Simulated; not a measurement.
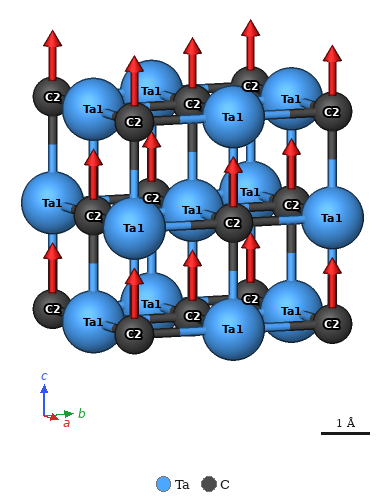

The lowest optical mode of crystalline TaC (a generated structure), space group Fm-3m (No. 225), at the zone centre. The red arrows give the relative displacements of the atoms. A ball-and-stick model of the conventional cell (4 times the calculation's cell), seen slightly off an axis. Lengths and directions refer to the drawn axes.

The calculation used DFT PBE, scalar-relativistic, plane waves, PAW. Set-up: plane-wave cutoff 420 eV; k-point mesh 24 × 24 × 24; occupations fermi dirac; smearing width 0.15 eV; no spin polarisation.

The frequencies depend somewhat on the k-mesh and the smearing.

Is this crystal at a minimum with respect to the drawn distortion?

Answer. Yes: this softest mode has a real frequency, and so have all others here. That speaks for this wave vector alone: the rest of the zone isn't judged here. This is the T₁u mode (triply degenerate; one member of the set is drawn) at 538 cm⁻¹, the only optical level, infrared-active by symmetry. The C sublattice moves against the Ta sublattice, along c; it stretches short C–Ta bonds (2.24 Å); the kinetic energy is shared as C 94 %, Ta 6 %. In this calculation the crystal has no gap, so free carriers would screen its infrared response.

A run of the PBE phonon calculation behind this needed 45 s on one thread of AMD EPYC 9R45 (Zen 5), with a peak memory of 1.2 GiB. Launch command: `dft run input.yaml --threads 1 --pin off --max-ram 2560MiB --backend cpu --events-out ev --progress --plain --runs-dir out`. The host was shared with other jobs. The program was a development build.
